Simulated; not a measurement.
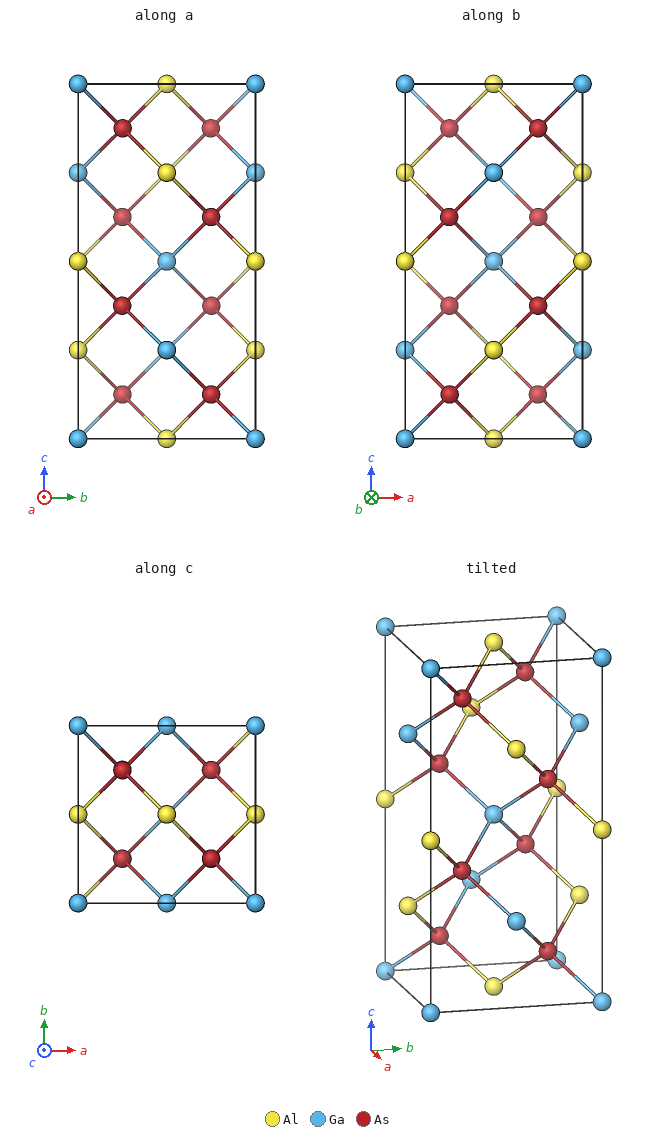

The figure gives a ball-and-stick picture of the atoms, viewed along the a axis, along the b axis, along the c axis and slightly off an axis. The conventional unit cell is drawn as a box.

Lattice parameters: a = 5.7370 Å, b = 5.7370 Å, c = 11.4760 Å, α = 90.000°, β = 90.000°, γ = 90.000°.

### Give the atomic positions as a CIF in P1 with every atom of the cell, with free fractional coordinates to two decimals.

```cif
data_structure
_symmetry_space_group_name_H-M 'P 1'
_symmetry_Int_Tables_number 1
_cell_length_a 5.7370
_cell_length_b 5.7370
_cell_length_c 11.4760
_cell_angle_alpha 90.000
_cell_angle_beta 90.000
_cell_angle_gamma 90.000
_cell_volume 377.71
loop_
_atom_site_label
_atom_site_type_symbol
_atom_site_fract_x
_atom_site_fract_y
_atom_site_fract_z
_atom_site_occupancy
Al1 Al 0.50 0.50 0.00 1
Al2 Al 0.50 0.00 0.25 1
Ga1 Ga 0.00 0.00 0.00 1
Ga2 Ga 0.00 0.50 0.25 1
As1 As 0.25 0.25 0.1250 1
As2 As 0.75 0.25 0.3750 1
As3 As 0.75 0.75 0.1250 1
As4 As 0.25 0.75 0.3750 1
Al3 Al 0.00 0.00 0.50 1
Al4 Al 0.00 0.50 0.75 1
Ga3 Ga 0.50 0.50 0.50 1
Ga4 Ga 0.50 0.00 0.75 1
As5 As 0.75 0.75 0.6250 1
As6 As 0.25 0.75 0.8750 1
As7 As 0.25 0.25 0.6250 1
As8 As 0.75 0.25 0.8750 1
```

It goes back to a structure type filled with these elements by a generator (whether the compound takes this form wasn't checked). What is shown is the relaxed result from DFT PBE, scalar-relativistic, plane waves, PAW.

Run time: a run of the PBE cell relaxation behind this (8 atoms in its input) took 4.7 min of wall time on one thread of Arm Neoverse V2, with a peak memory of 0.75 GiB. Launch command: `dft run input.yaml --threads 1 --pin off --max-ram 2560MiB --backend cpu --events-out ev --progress --plain --runs-dir out`. The host was shared, and the program was a development build.
